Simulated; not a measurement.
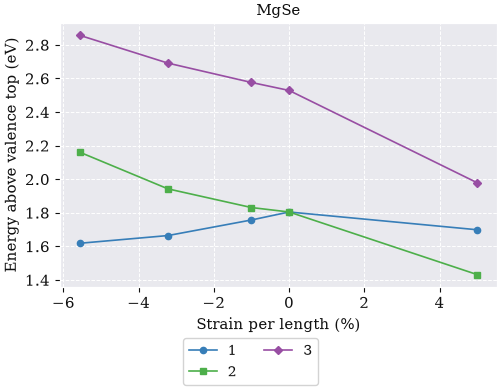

Lowest conduction level at each named k point, counted from the valence-band top at Γ. The curves are numbered.

System: rocksalt MgSe, space group Fm-3m (No. 225), 2 atoms in the primitive cell, relaxed with r2SCAN; unstrained, cubic a = 5.473 Å. The cell is strained biaxially in the xy plane; the length along z is relaxed again with r2SCAN. Points keep the names of the unstrained cell; those that the strain makes unlike carry their directions on the cubic axes x, y, z. Level of theory: PBE, built-in PAW set, no spin polarisation, no spin-orbit coupling, 8×8×8 k mesh, 420 eV cutoff, Fermi-Dirac smearing of 0.02 eV.

**Which curve belongs to which k point: X [001], X [100]/[010] and Γ?**

1 is X [100]/[010]; 2 is X [001]; 3 is Γ. X [100]/[010] goes from 1.62 through a maximum of 1.80 eV near 0 % to 1.70 eV, X [001] falls by 0.73 eV and Γ falls by 0.88 eV.

**How does the strain split the X points of the conduction band?**

Unstrained, the X points are equivalent. At −5.57 % the lowest conduction level is 1.62 eV at X [100]/[010] and 2.16 eV at X [001] above the valence top, a splitting of 0.54 eV, or 97 meV for each 1 % of strain on average.

The strain splits the threefold valence top at Γ, and levels count from its highest part. Spin-orbit coupling is left out, which matters for Se. LDA, GGA and most meta-GGA functionals understate gaps.

Run times: 5 timed runs behind this (PBE single point; inputs of 2 atoms) took 0.93 to 2.9 s of wall time each (median 1 s), on 2 to 4 threads of Arm Neoverse N1 or Arm Neoverse V1 (where recorded). Launch command of the longest: `dft run input.yaml --threads 2 --pin off --max-ram 2211MiB --backend cpu --events-out ev --progress --plain --runs-dir out`. Some hosts were shared, and the program was a development build.
